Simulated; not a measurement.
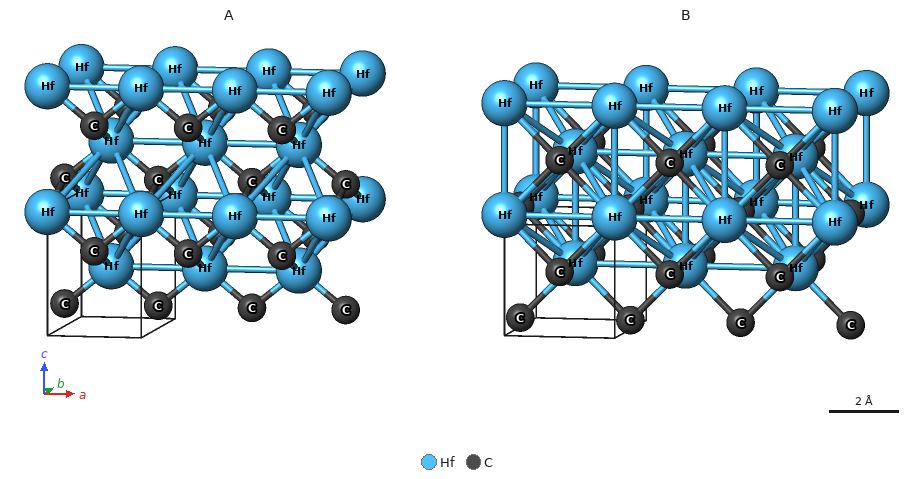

Two geometries of crystalline HfC (a generated structure, set up in Imm2), drawn at one scale. One is the start of a relaxation, the other its converged end. The picture is a ball-and-stick view of the conventional cell (2 times the calculation's cell), repeated 3 × 1 × 2 with one cell outlined, seen slightly off an axis. Lengths and directions refer to the drawn axes.

Computed with Kohn-Sham DFT of a periodic cell, HSE06, built-in PAW. Settings: plane-wave cutoff 420 eV; k-point mesh 6 × 6 × 6; occupations fermi-dirac; smearing width 0.05 eV; no spin polarisation; cell and atoms relaxed; force threshold 0.01 eV/Å; at most 40 steps.

Which of the two is the end point?

Answer. Structure B is the relaxed one. The run lets cell and atoms move. Over 8 accepted moves (10 points after the start) the energy falls by 2226 meV per atom. Largest force component: 12 eV/Å at the start, under 0.0001 eV/Å at the end. Pressure: 66.11 GPa at the start and 0.00 GPa at the end. The SCF was repeated twice at an unchanged geometry on a basis and grid sized afresh for the cell, which shifted the energy by 7.6 meV per atom at most. The largest moves relative to the cell, 0.32 Å, are those of Hf and C atoms. By element the largest moves are Hf 0.32 Å, C 0.32 Å. The volume changes by −3.0 %, with a 2.793 → 3.282 Å (+17.5 %), b 4.994 → 4.642 Å (−7.1 %), c 3.695 → 3.282 Å (−11.2 %). Some distances before and after: C–Hf 2.922 → 2.321 Å, C–Hf 1.795 → 2.321 Å, Hf–Hf 2.793 → 3.282 Å, Hf–Hf 3.695 → 3.282 Å. New near contacts form, among them: C–Hf (2.92 → 2.32 Å). Bond angles that change, for instance: Hf–C–Hf 147.9° → 180.0°, Hf–C–Hf 102.2° → 90.0°, Hf–C–Hf 100.0° → 90.0°. The space group (tolerance 0.01 Å) goes from Imm2 (No. 44) to Fm-3m (No. 225).

The HSE06 cell relaxation behind this (2 atoms in its input) took 4.3 min of wall time on one NVIDIA H100 GPU, with 2 threads of AMD EPYC 7R13 (Zen 3). The host was shared with other jobs. The program was a development build.
